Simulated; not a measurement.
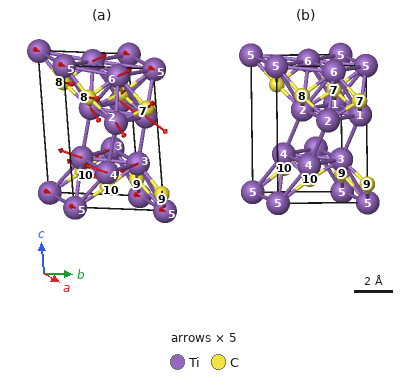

The structure of a crystal of Ti3C2 (a generated structure, set up in P1) (coarse preliminary run) before (left) and after (right) a relaxation, at one scale. The red arrows give the displacements (the part carried along by the change of the cell is left out), magnified 5 times.

A ball-and-stick model of the cell of the calculation, repeated 2 × 1 × 1 with one cell outlined, seen slightly off an axis.

Method: DFT PBE, scalar-relativistic, plane waves, PAW. Settings: plane-wave cutoff 420 eV; k-point mesh 8 × 4 × 8; occupations gaussian; smearing width 0.2 eV; no spin polarisation; cell and atoms relaxed; force threshold 0.025 eV/Å; at most 60 steps.

### What changed between the two?

The run was cut off at its time limit before it had confirmed the relaxation, so the last structure need not be the relaxed one. The atom that moves furthest relative to the cell is Ti1 (0.43 Å roughly along +a). By element the largest moves are Ti 0.43 Å, C 0.33 Å. Cell: a 3.102 → 3.081 Å (−0.7 %), b 5.367 → 5.325 Å (−0.8 %), c 7.634 → 7.401 Å (−3.1 %), α 99.2° → 94.7°, β 100.0° → 92.4°, γ 89.6° → 90.0°. Volume −2.1 %. Some distances before and after: Ti5–C8 2.525 → 2.178 Å, Ti1–Ti3 2.625 → 2.954 Å, Ti6–C7 2.449 → 2.180 Å, Ti2–Ti6 2.709 → 2.958 Å. Among the angles between lasting bonds that change: Ti1–C8–Ti6 164.3° → 174.9°, Ti2–C8–Ti5 96.8° → 86.7°, Ti2–C7–Ti6 78.0° → 87.4°. The space group stays P1 (No. 1). After 3 geometry steps the energy has fallen by 2.420 eV per cell of the calculation. Largest force component: 3.2 eV/Å at the start, 0.2 eV/Å at the end. Pressure: 3.94 GPa at the start and 1.74 GPa at the end. Cost: 9.4 min on 1 thread of Arm Neoverse V1, with other jobs on the host, peak memory 0.83 GiB.
